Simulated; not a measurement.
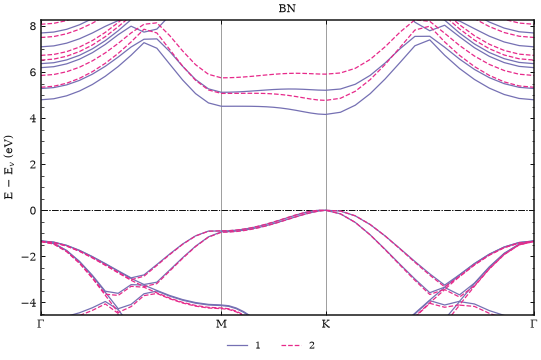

Band structures of BN (sheet), 4 atoms in the cell, by two methods on the same cell. Each is counted from its own valence-band top.

**Which curve is which? The methods: r2SCAN, PBE+D3(BJ).**

1 is PBE+D3(BJ); 2 is r2SCAN. PBE+D3(BJ) gives a gap of 4.16 eV along the path and r2SCAN gives a gap of 4.77 eV along the path.

Settings. PBE+D3(BJ): DFT PBE+D3(BJ), scalar-relativistic, plane waves, PAW, no spin polarisation, 12×12×1 k mesh, 420 eV cutoff, Gaussian smearing of 0.02 eV. r2SCAN: DFT r2SCAN, scalar-relativistic, plane waves, PAW, no spin polarisation, 12×12×1 k mesh, 500 eV cutoff.

The structure is an invented one, so it need not be a known or stable phase.

Timing: of two timed runs behind this (inputs of 4 atoms), the shorter took 82 s of wall time and the longer 1.7 min, on one thread of Intel Xeon at 2.7 GHz. The hosts were shared with other jobs. The program was a development build.
